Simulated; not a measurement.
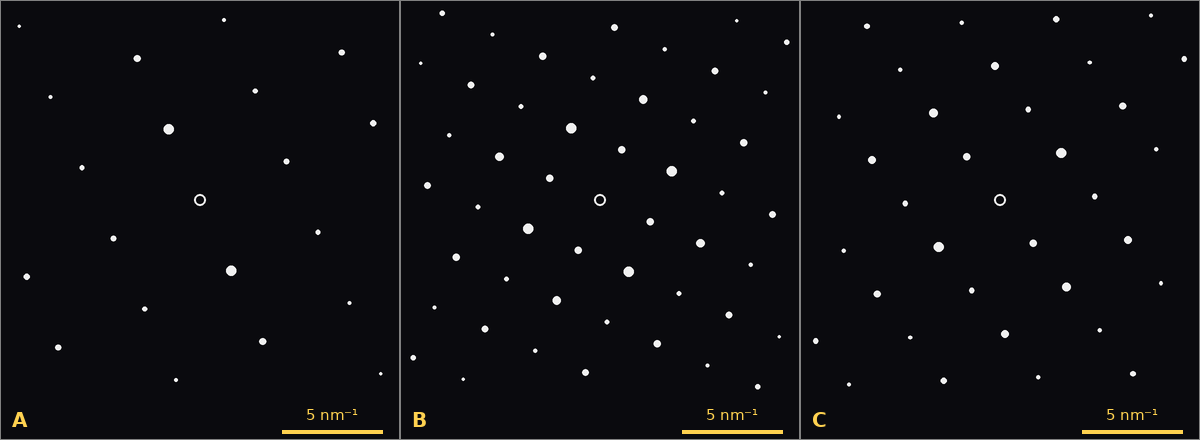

Computed electron diffraction patterns, 300 kV, single scattering only, B = 0.5 Å².

All three come from LaZn, space group Pm-3m (No. 221), a = 3.657 Å. Structure: the geometry relaxed (final pressure about 4.7 GPa) with DFT, PAW plane waves, r2scan; the starting structure was generated, so it need not be a known form of this composition.

```json
{"atom": "Zn", "site": "1a", "symmetry": "m-3m", "x": "0.0000", "y": "0.0000", "z": "0.0000"}
{"atom": "La", "site": "1b", "symmetry": "m-3m", "x": "0.5000", "y": "0.5000", "z": "0.5000"}
```

### Assign the zone axes [001], [110], [211] to A, B and C.

A is [211]: rectangular net of 0 -1 1 at d = 2.59 Å and -1 1 1 at d = 2.11 Å, at 90.0°. B is [001]: square net of 1 0 0 at d = 3.66 Å and 0 1 0 at d = 3.66 Å, at 90.0°. C is [110]: rectangular net of 0 0 1 at d = 3.66 Å and 1 -1 0 at d = 2.59 Å, at 90.0°.

Time and hardware: the run behind this (2 atoms in its input) took 9.9 s of wall time on 2 threads of Arm Neoverse V1, with a peak memory of 0.47 GiB. The host was shared with other jobs. The program was a development build.
